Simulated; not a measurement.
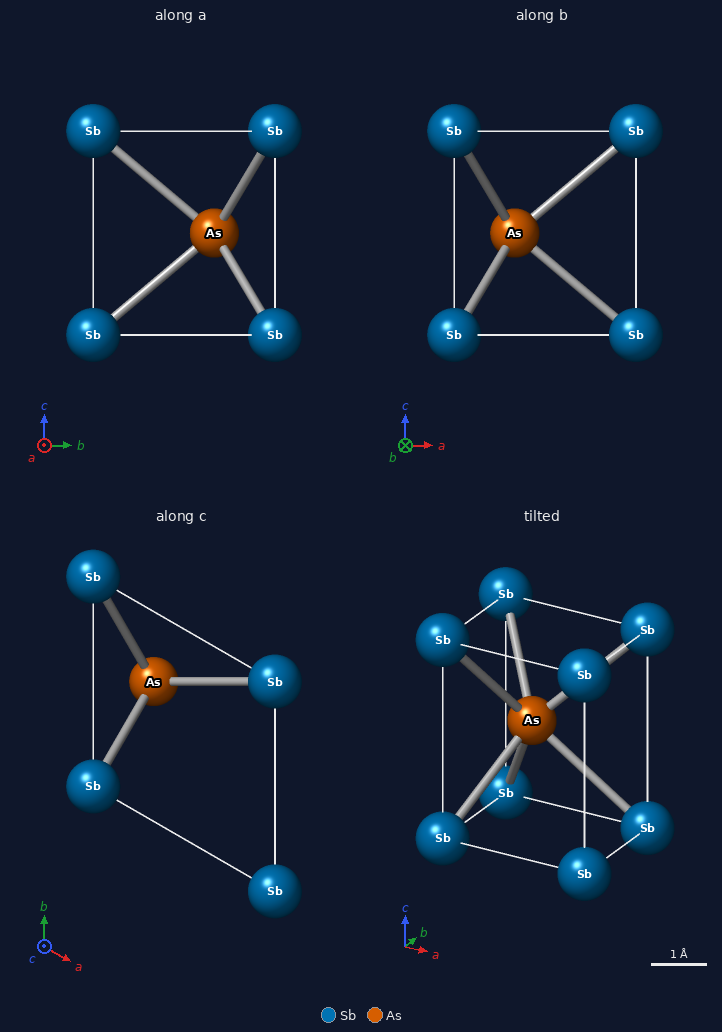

View along the a axis, along the b axis, along the c axis and slightly off an axis, drawn as a ball-and-stick model. The box is the conventional unit cell; atoms on or close to its faces, edges and corners are drawn wherever they repeat.

Lattice parameters: a = 3.831 Å, b = 3.831 Å, c = 3.722 Å, α = 90.00°, β = 90.00°, γ = 120.00°.

> Set out the cell and atoms as a table of Wyckoff sites.

Space group P-6m2 (No. 187).
```json
{"atom": "Sb", "site": "1a", "x": "0.0000", "y": "0.0000", "z": "0.0000"}
{"atom": "As", "site": "1d", "x": "0.3333", "y": "0.6667", "z": "0.5000"}
```

Origin of the cell: a structure type filled with these elements by a generator (whether the compound takes this form wasn't checked). The cell was then strained or its atoms displaced on purpose. It went into a calculation with the program.

At this level of theory the cell isn't at rest (compressed, at 5 GPa), so its distances can differ from those at equilibrium, the more so the softer the solid.

The run behind this (2 atoms in its input) needed 18 s on one thread of Arm Neoverse N1. The command was `dft run input.yaml --threads 1 --pin off --max-ram 2048MiB --backend cpu --events-out ev --progress --plain --runs-dir out`. The host was shared, so the time is rough. The program was a development build.
